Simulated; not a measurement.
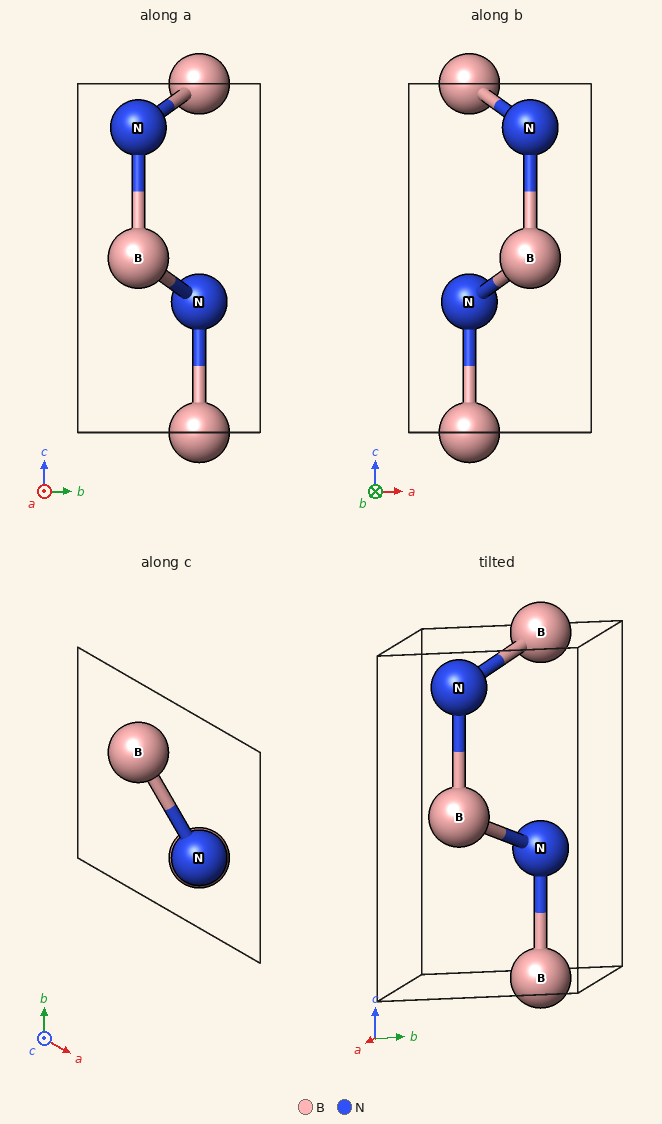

View along the a axis, along the b axis, along the c axis and slightly off an axis, drawn as a ball-and-stick model. The conventional unit cell is drawn as a box.

Lattice parameters: a = 2.544 Å, b = 2.544 Å, c = 4.208 Å, α = 90.00°, β = 90.00°, γ = 120.00°. Put a along x and b in the xy plane.

Question: Turn the picture into a POSCAR file.

Answer:
```
B N
1.0
     2.544    0.000    0.000
    -1.272    2.203    0.000
     0.000    0.000    4.208
B N
2 2
Direct
  0.3333 0.6667 0.0002
  0.6667 0.3333 0.5002
  0.3333 0.6667 0.3748
  0.6667 0.3333 0.8748
```

The structure comes from a structure type filled with these elements by a generator (whether the compound takes this form wasn't checked). Earlier steps of the study may have refined or changed the cell and positions. The program was used for an electronic-structure calculation on it.

At this level of theory the cell isn't at rest (stretched, at -4 GPa), so its distances can differ from those at equilibrium, the more so the softer the solid.

Timing: the HSE06 single point behind this (4 atoms in its input) needed 65 s on 2 threads (processor not recorded). The program was a development build.
